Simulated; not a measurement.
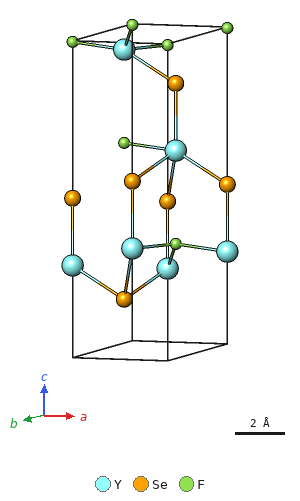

Lattice vibrations of a crystal of YSeF (a generated structure), at the zone centre. A ball-and-stick model of the conventional cell (3 times the calculation's cell), seen from a free direction. Lengths and directions refer to the drawn axes.

Level of theory: DFT PBE+D3(BJ), scalar-relativistic, plane waves, PAW. Set-up: plane-wave cutoff 420 eV; k-point mesh 6 × 6 × 6; occupations fixed; no spin polarisation.

Frequencies are those without the non-analytic (LO–TO) term.

Question: Give the spectrum at this point.

Answer: The calculation's cell holds 3 atoms, so there are 6 optical modes, in 4 levels. The optical modes span 2E + 2A₁. No level is unstable.

```csv
level,symmetry,frequency (cm⁻¹),activity
1,E,152,infrared- and Raman-active
2,A₁,210,infrared- and Raman-active
3,E,240,infrared- and Raman-active
4,A₁,256,infrared- and Raman-active
```

The modes drawn as arrows (one member of each degenerate set):

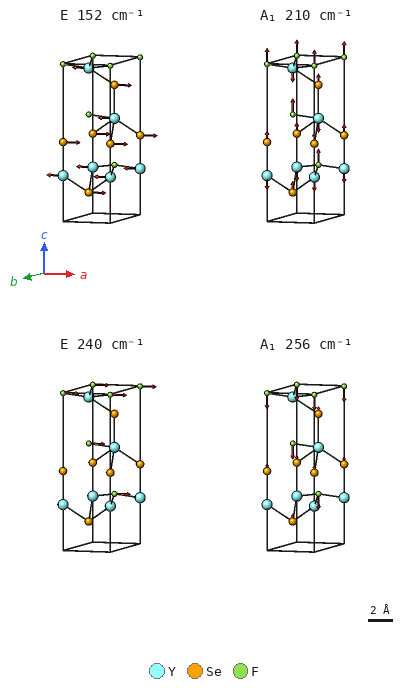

Time and hardware: the PBE+D3(BJ) phonon run behind this needed 7 min on one thread of Arm Neoverse V1, with a peak memory of 0.74 GiB. The command was `dft run input.yaml --threads 1 --pin off --max-ram 2560MiB --backend cpu --events-out ev --progress --plain --runs-dir out`. The host was shared, and the program was a development build.
